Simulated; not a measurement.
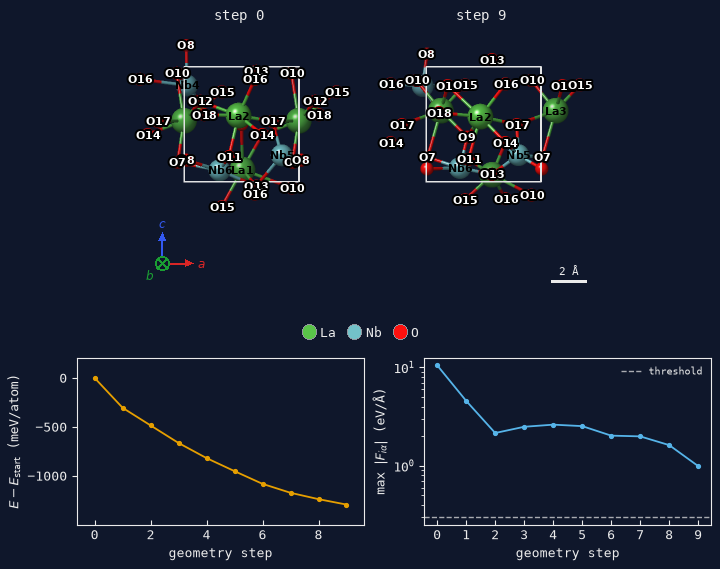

First and last geometry of a relaxation of an amorphous cell of composition LaNbO₄ (coarse preliminary run), with the history of the run. Style: ball-and-stick. Shown: the cell of the calculation (origin shifted), along the b axis.

Level of theory: DFT PBEsol, scalar-relativistic, plane waves, PAW.

Input
```yaml
crystal:
  lattice:
    - [6.7194577629, 0.0, 0.0]
    - [0.0, 6.7194577629, 0.0]
    - [0.0, 0.0, 6.7194577629]
  atoms:
    - { symbol: La, position: [0.9704656125, 0.1376103461, 0.1609959802] }
    - { symbol: La, position: [0.9362109929, 0.5346951907, 0.6322588989] }
    - { symbol: La, position: [0.4607786953, 0.0246917107, 0.5868509162] }
    - { symbol: Nb, position: [0.4860487773, 0.4112370119, 0.8944427472] }
    - { symbol: Nb, position: [0.3126803518, 0.6470752094, 0.2862396985] }
    - { symbol: Nb, position: [0.7711441083, 0.6847708346, 0.1546644637] }
    - { symbol: O, position: [0.4070681195, 0.8668276208, 0.2248400769] }
    - { symbol: O, position: [0.4823020866, 0.4641040515, 0.2432077822] }
    - { symbol: O, position: [0.9630147207, 0.9321193904, 0.5559944024] }
    - { symbol: O, position: [0.3995934039, 0.1916552313, 0.0002240306] }
    - { symbol: O, position: [0.8535387715, 0.4524207172, 0.2743385323] }
    - { symbol: O, position: [0.6046954862, 0.7718671696, 0.7562403396] }
    - { symbol: O, position: [0.0909428611, 0.8323089895, 0.0170792876] }
    - { symbol: O, position: [0.1448052378, 0.2936441813, 0.466952388] }
    - { symbol: O, position: [0.791246808, 0.1078601671, 0.8380831975] }
    - { symbol: O, position: [0.0787615545, 0.3741952838, 0.9475421506] }
    - { symbol: O, position: [0.2324982228, 0.6605957677, 0.5810097767] }
    - { symbol: O, position: [0.6375066269, 0.4177952565, 0.6397957869] }
basis:
  ecutwfc: 420
kpoints:
  mp_grid: { grid: [1, 1, 1] }
hamiltonian:
  xc: pbesol
scf:
  occupations: { method: gaussian, width: 0.1 }
  convergence: { dr2_threshold: 0.0001 }
output:
  forces: true
  stress: false
  eigenvalues: true
relax:
  adjacent_minimum: "off"
  f_tol: 0.3
  max_steps: 10
```

Launched with:
```bash
dft run input.yaml --threads 8 --pin off --max-ram 14336MiB --backend cpu --events-out ev --progress --plain --runs-dir out
```

Did the run converge, and what did it change?

Answer. The relaxation stopped without meeting its thresholds, so the last structure isn't shown to be converged. It used up its limit of 10 steps. The largest move is that of O9, 1.39 Å along [−3 −2 −2]. Largest moves by element: O 1.39 Å, La 1.09 Å, Nb 0.36 Å. The cell stays as it was. Near-neighbour distances that change, for instance: La3–O14 2.902 → 4.389 Å, Nb6–O9 3.420 → 1.999 Å, La3–O9 3.438 → 2.413 Å, Nb6–O12 2.960 → 2.030 Å. New near contacts form: La3–O9 (3.44 → 2.41 Å), Nb5–O14 (2.90 → 2.14 Å), Nb6–O12 (2.96 → 2.03 Å), Nb6–O9 (3.42 → 2.00 Å). Near contacts open: La3–O14 (2.90 → 4.39 Å). Among the angles between lasting bonds that change: O17–La3–O18 170.0° → 123.8°, O13–La1–O16 103.6° → 139.7°, La1–O10–La3 113.8° → 149.0°. Over 9 geometry steps the energy falls by 1293 meV per atom. The largest force component goes from 11 to 0.99 eV/Å.

Limits of the set-up: the periodic images lie only 6.7 Å apart, so the values are limited by the cell's size.

The PBEsol relaxation behind this (18 atoms in its input) lasted 8.8 s of wall time on 8 threads of Arm Neoverse V2, with a peak memory of 0.46 GiB. The host was shared, so the time is rough. The program was a development build.
